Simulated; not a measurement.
# Run report: LuSeF, band-structure calculation (part 2 of 2)

Continued. System: LuSeF (P6₃/mmc, 6 atoms in the cell). Method: DFT, r2SCAN+rVV10, plane waves, PAW, no spin polarisation; cutoff 500 eV, 12×12×4 k-mesh, Fermi–Dirac smearing of 0.03 eV. The structure was built on a prototype by a generator; it need not be a known phase. The geometry comes from this level: r2scan-rvv10.

Geometry of the input (Å; fractional positions):
```
3.8901  0.0000  0.0000
-1.9451  3.3690  0.0000
0.0000  0.0000  7.8705
Lu 0.3333  0.6667  0.2136
Lu 0.6667  0.3333  0.7136
Se 0.0000  0.0000  -0.0364
Se 0.0000  0.0000  0.4636
F  0.3333  0.6667  0.7136
F  0.6667  0.3333  0.2136
```

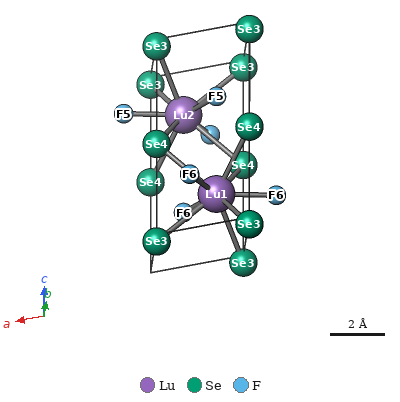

The input geometry (ball-and-stick view of the cell of the calculation, seen at an oblique angle; bonded neighbours outside the cell are drawn too; atoms are numbered from 1 in the order of the input).

File bands.tsv, continued:
```
1.470899	-58.545877	-58.545877	-47.891500	-47.890993	-47.890897	-47.890897	-47.890868	-47.890868	-47.868787	-47.868787	-47.868775	-47.868775	-29.302139	-29.302139	-28.658618	-28.645053	-28.563915	-28.563915	-25.888904	-25.888904	-13.113598	-12.965396	-8.189012	-8.189012	-7.551239	-7.323895	-7.323895	-7.107006	-5.641267	-5.641267	-5.630570	-5.607011	-5.607011	-5.598958	-5.598958	-5.579522	-5.557212	-5.557212	-5.556642	-5.488915	-5.433491	-5.433491	-3.737080	-3.600330	-3.600330	-2.845265	-2.845265	-2.786345	2.443502	4.145116	4.205219	4.205219	4.479193
2.619276	-58.551860	-58.551860	-47.891537	-47.891537	-47.890783	-47.890783	-47.890783	-47.890783	-47.869109	-47.869109	-47.869109	-47.869109	-28.594334	-28.594334	-28.540390	-28.540390	-28.540390	-28.540390	-26.823667	-26.823667	-13.616402	-13.616402	-7.954731	-7.954731	-7.954731	-7.954731	-6.839406	-6.839406	-5.620856	-5.620856	-5.620856	-5.620856	-5.603117	-5.603117	-5.581305	-5.581305	-5.581305	-5.581305	-5.565967	-5.565967	-5.504318	-5.504318	-3.343823	-3.343823	-1.369804	-1.369804	-1.369804	-1.369804	2.261501	2.261501	3.369366	3.369366	3.369366
3.551788	-58.546527	-58.546527	-47.891285	-47.891285	-47.890906	-47.890906	-47.890831	-47.890831	-47.869065	-47.869065	-47.868569	-47.868569	-29.279613	-29.279613	-28.583643	-28.583643	-28.567032	-28.567032	-25.987404	-25.987404	-13.154544	-13.154544	-8.044566	-8.044566	-7.468730	-7.468730	-7.267001	-7.267001	-5.620360	-5.620360	-5.613848	-5.613848	-5.602339	-5.602339	-5.593154	-5.593154	-5.590260	-5.590260	-5.489173	-5.489173	-5.481220	-5.481220	-3.760212	-3.760212	-3.012783	-3.012783	-2.312705	-2.312705	2.890393	2.890393	3.854315	3.854315	4.467564
4.090174	-58.545863	-58.545863	-47.891246	-47.891246	-47.890953	-47.890953	-47.890811	-47.890811	-47.868794	-47.868794	-47.868768	-47.868768	-29.302316	-29.302316	-28.651839	-28.651839	-28.563706	-28.563706	-25.888847	-25.888847	-13.042169	-13.042169	-8.223920	-8.223920	-7.316806	-7.316806	-7.306581	-7.306581	-5.628433	-5.628433	-5.615845	-5.615845	-5.607264	-5.607264	-5.607154	-5.607154	-5.558855	-5.558855	-5.509389	-5.509389	-5.423432	-5.423432	-3.370535	-3.370535	-3.206925	-3.206925	-3.198912	-3.198912	3.216716	3.216716	3.669620	3.669620	4.913956
```

File rho_z.tsv:
```
# z_ang	rho[e/angstrom^3]
# format = dft-planar-average/11
# lattice	3.890133926	0.000000003	0.000000000
# lattice	-1.945066966	3.368954803	0.000000000
# lattice	0.000000000	0.000000000	7.870495434
# sites	6
# site	71	-0.000000002	2.245969870	1.681140448
# site	71	1.945066962	1.122984936	5.616388165
# site	34	0.000000000	0.000000000	-0.286483411
# site	34	0.000000000	0.000000000	3.648764306
# site	9	-0.000000002	2.245969870	5.616388165
# site	9	1.945066962	1.122984936	1.681140448
0.000000	8.997815e-1
0.109312	6.172200e-1
0.218625	4.273777e-1
0.327937	3.164697e-1
0.437250	2.559038e-1
0.546562	2.258354e-1
0.655875	2.168452e-1
0.765187	2.319071e-1
0.874499	2.870617e-1
0.983812	4.062081e-1
1.093124	6.207363e-1
1.202437	9.642068e-1
1.311749	1.444246e0
1.421062	2.002807e0
1.530374	2.504852e0
1.639687	2.787510e0
1.748999	2.746663e0
1.858311	2.397818e0
1.967624	1.866897e0
2.076936	1.317513e0
2.186249	8.682023e-1
2.295561	5.582404e-1
2.404874	3.700213e-1
2.514186	2.688881e-1
2.623498	2.253715e-1
2.732811	2.171723e-1
2.842123	2.309814e-1
2.951436	2.671746e-1
3.060748	3.376470e-1
3.170061	4.649242e-1
3.279373	6.774043e-1
3.388686	9.784620e-1
3.497998	1.300006e0
3.607310	1.502906e0
3.716623	1.472592e0
3.825935	1.227326e0
3.935248	8.997815e-1
4.044560	6.172200e-1
4.153873	4.273777e-1
4.263185	3.164697e-1
4.372497	2.559038e-1
4.481810	2.258354e-1
4.591122	2.168452e-1
4.700435	2.319071e-1
4.809747	2.870617e-1
4.919060	4.062081e-1
5.028372	6.207363e-1
5.137685	9.642068e-1
5.246997	1.444246e0
5.356309	2.002807e0
5.465622	2.504852e0
5.574934	2.787510e0
5.684247	2.746663e0
5.793559	2.397818e0
5.902872	1.866897e0
6.012184	1.317513e0
6.121496	8.682023e-1
6.230809	5.582404e-1
6.340121	3.700213e-1
6.449434	2.688881e-1
6.558746	2.253715e-1
6.668059	2.171723e-1
6.777371	2.309814e-1
6.886684	2.671746e-1
6.995996	3.376470e-1
7.105308	4.649242e-1
7.214621	6.774043e-1
7.323933	9.784620e-1
7.433246	1.300006e0
7.542558	1.502906e0
7.651871	1.472592e0
7.761183	1.227326e0
```

File v_z.tsv:
```
# z_ang	v_es[eV]	v_tot[eV]
# format = dft-planar-average/11
# xc	r2scan
# density_cutoff_ev	2500
# datasets	Lu=:simpson_from_first_knot:soft:shift=0	Se=:simpson_from_first_knot:soft:shift=0	F=:simpson_from_first_knot:soft:shift=0
# lattice	3.890133926	0.000000003	0.000000000
# lattice	-1.945066966	3.368954803	0.000000000
# lattice	0.000000000	0.000000000	7.870495434
# sites	6
# site	71	-0.000000002	2.245969870	1.681140448
# site	71	1.945066962	1.122984936	5.616388165
# site	34	0.000000000	0.000000000	-0.286483411
# site	34	0.000000000	0.000000000	3.648764306
# site	9	-0.000000002	2.245969870	5.616388165
# site	9	1.945066962	1.122984936	1.681140448
0.000000	1.116415e1	1.667091e-1
0.109312	1.112481e1	4.184799e-1
0.218625	1.112930e1	6.495767e-1
0.327937	1.123963e1	1.084422e0
0.437250	1.149083e1	1.649261e0
0.546562	1.176732e1	2.245884e0
0.655875	1.178923e1	2.418108e0
0.765187	1.122738e1	1.776809e0
0.874499	1.006473e1	1.042003e-1
0.983812	8.298581e0	-2.380921e0
1.093124	5.808726e0	-5.740888e0
1.202437	2.993121e0	-9.473425e0
1.311749	3.039316e-1	-1.301774e1
1.421062	-1.978845e0	-1.608725e1
1.530374	-3.600423e0	-1.802380e1
1.639687	-4.379257e0	-1.919853e1
1.748999	-4.272520e0	-1.900211e1
1.858311	-3.281190e0	-1.763795e1
1.967624	-1.478942e0	-1.544389e1
2.076936	9.263792e-1	-1.217557e1
2.186249	3.674070e0	-8.588258e0
2.295561	6.462202e0	-4.855807e0
2.404874	8.793634e0	-1.707960e0
2.514186	1.039372e1	5.930028e-1
2.623498	1.142416e1	2.024601e0
2.732811	1.182717e1	2.438983e0
2.842123	1.171096e1	2.120140e0
2.951436	1.142014e1	1.501760e0
3.060748	1.120001e1	9.638879e-1
3.170061	1.112084e1	5.791880e-1
3.279373	1.113265e1	3.653958e-1
3.388686	1.117443e1	1.106944e-1
3.497998	1.121280e1	9.683229e-4
3.607310	1.123352e1	-8.319120e-2
3.716623	1.123079e1	-6.229638e-2
3.825935	1.120450e1	1.568149e-2
3.935248	1.116415e1	1.667091e-1
4.044560	1.112481e1	4.184799e-1
4.153873	1.112930e1	6.495767e-1
4.263185	1.123963e1	1.084422e0
4.372497	1.149083e1	1.649261e0
4.481810	1.176732e1	2.245884e0
4.591122	1.178923e1	2.418108e0
4.700435	1.122738e1	1.776809e0
4.809747	1.006473e1	1.042003e-1
4.919060	8.298581e0	-2.380921e0
5.028372	5.808726e0	-5.740888e0
5.137685	2.993121e0	-9.473425e0
5.246997	3.039316e-1	-1.301774e1
5.356309	-1.978845e0	-1.608725e1
5.465622	-3.600423e0	-1.802380e1
5.574934	-4.379257e0	-1.919853e1
5.684247	-4.272520e0	-1.900211e1
5.793559	-3.281190e0	-1.763795e1
5.902872	-1.478942e0	-1.544389e1
6.012184	9.263792e-1	-1.217557e1
6.121496	3.674070e0	-8.588258e0
6.230809	6.462202e0	-4.855807e0
6.340121	8.793634e0	-1.707960e0
6.449434	1.039372e1	5.930028e-1
6.558746	1.142416e1	2.024601e0
6.668059	1.182717e1	2.438983e0
6.777371	1.171096e1	2.120140e0
6.886684	1.142014e1	1.501760e0
6.995996	1.120001e1	9.638879e-1
7.105308	1.112084e1	5.791880e-1
7.214621	1.113265e1	3.653958e-1
7.323933	1.117443e1	1.106944e-1
7.433246	1.121280e1	9.683229e-4
7.542558	1.123352e1	-8.319120e-2
7.651871	1.123079e1	-6.229638e-2
7.761183	1.120450e1	1.568149e-2
```

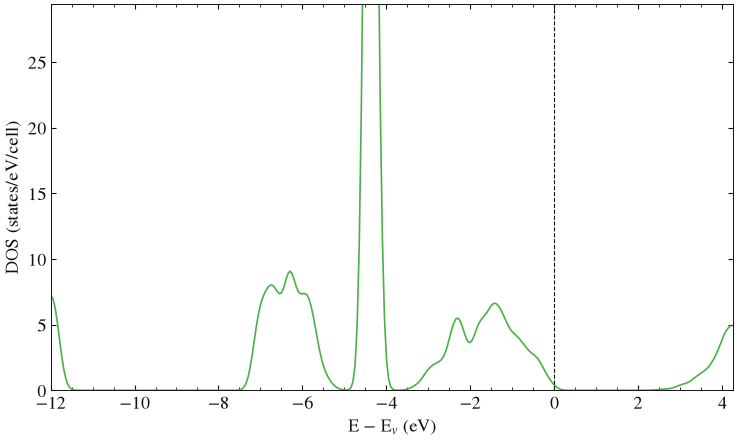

Density of states (the curve is built from the levels of the k mesh with Gaussians 0.3 eV wide, which also blur the band edges), with energies from the valence-band top. There is a gap of 2.37 eV on the k-point mesh. Small ripples come from the finite k-point mesh.

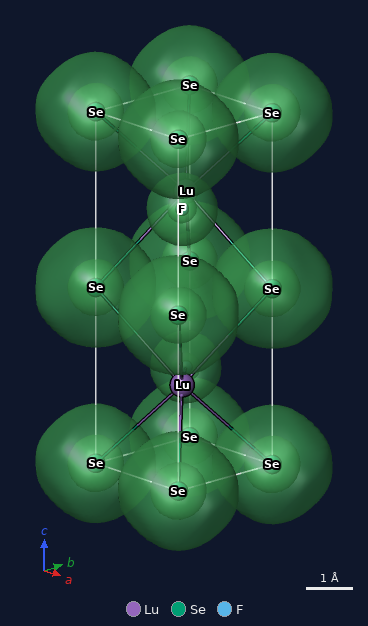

Isosurface of the ELF at 0.7 (green), seen slightly off an axis. Core shells and regions of very low density are left out. Sticks mark near contacts. The outline is the cell set on symmetry axes. Profiles from the grid: Lu–F (2.25 Å): the ELF peaks at about 0.80 in the valence shell of F, 0.6 Å from its nucleus, and drops to about 0.05 between the two atoms. Lu–Se (2.99 Å): the ELF is about 0.40 at the midpoint, as expected for ionic bonding with no shared pair. In a PAW calculation such maps are meaningful between the atoms, not at the nuclei.

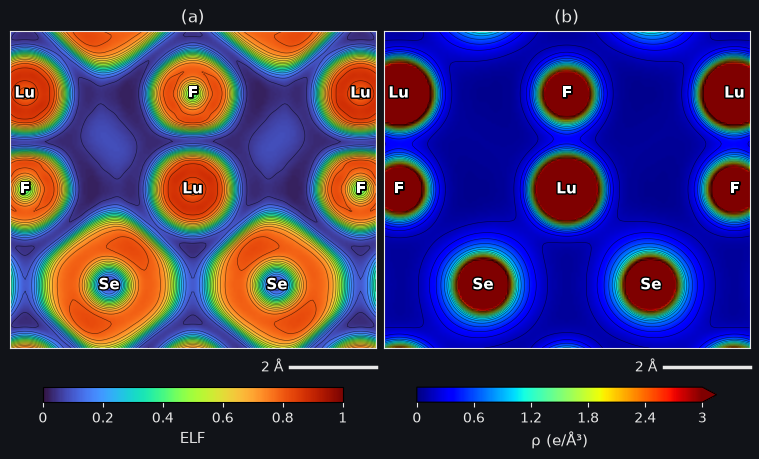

(a) ELF; (b) valence electron density on the (110) plane of the conventional cell. The section cuts through Lu, Se and F sites. Lu–F (2.25 Å): ρ is about 0.39 e/Å³ halfway; the ELF peaks at about 0.85 in the valence shell of F, 0.6 Å from its nucleus, and drops to about 0.05 between the two atoms. Lu–Se (2.99 Å): ρ at the midpoint is about 0.22 e/Å³; the ELF is about 0.40 at the midpoint, which marks a largely ionic contact. Away from the nuclei the density in this plane falls to 0.04 e/Å³ at its lowest. The strong features right at Lu lie inside the PAW spheres (semicore, d or f shells) and say nothing about bonding.

Key numbers:

```tsv
quantity	value
outcome	converged
space group (tolerance 0.01 Å)	P6₃/mmc (194)
electrons treated	96
free energy	−42066.7168 eV
Fermi energy	13.416 eV
gap on the k-point mesh	2.37 eV
pressure	0.00 GPa
largest force (length of the vector)	under 0.001 eV/Å
wall time	79 s (CPU time 2.6 min)
peak memory	0.94 GiB
```

Hardware used: 2 threads of Intel Xeon at 2.5 GHz (Skylake/Cascade Lake). The host was shared, and the program was a development build.
